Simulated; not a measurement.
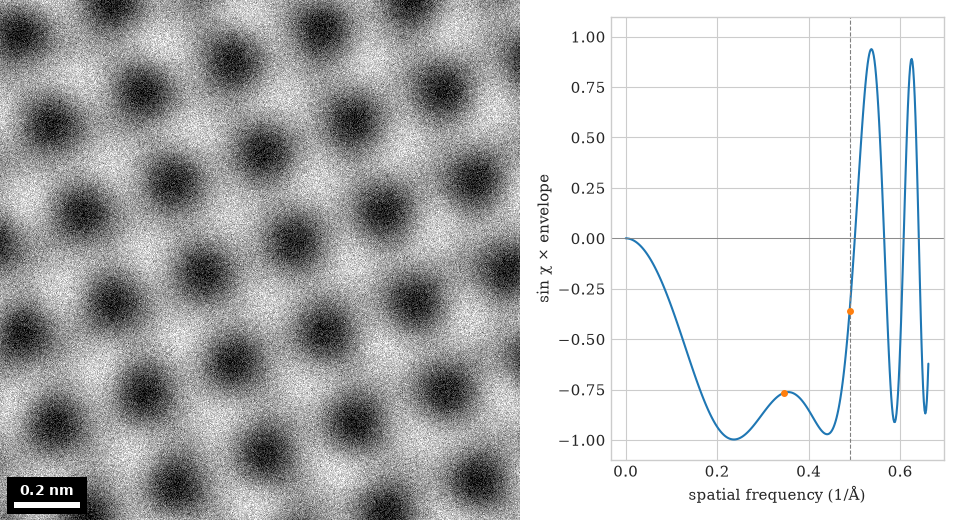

Phase-contrast TEM-like image of ThN (P4/nmm, No. 129) along [001]. Simulated in the weak-phase-object approximation with neutral-atom potentials: 300 kV, Cs = 1.20 mm, defocus −583 Å (negative is underfocus), defocus spread 20 Å, aperture 0.49 1/Å. Shot noise was added. Structure: the geometry relaxed at fixed volume with DFT LDA, scalar-relativistic, plane waves, PAW; the starting structure was generated, so it need not be a known form of this composition.

The plot gives the contrast transfer function, the aperture (dashed) and the crystal's spatial frequencies that carry visible contrast (dots).

Do the atom columns appear dark or bright, and why?

Dark. With positive Cs and underfocus sin χ is negative over the pass band, so the strongest columns (Th) come out darker than the background.

What point resolution do these settings give, and which lattice spacings pass?

About 2.0 Å (0.66 |Cs|^(1/4) λ^(3/4) with λ = 0.0197 Å). The spacings that carry visible contrast are {110} at 2.89 Å, {200} at 2.04 Å.

Timing: a run of the LDA fixed-volume relaxation behind this (4 atoms in its input) took 19 s of wall time on 4 threads of Arm Neoverse N1, with a peak memory of 0.46 GiB. Command: `dft run input.yaml --threads 4 --pin off --max-ram 4096MiB --backend cpu --events-out ev --progress --plain --runs-dir out`. The host was shared, and the program was a development build.
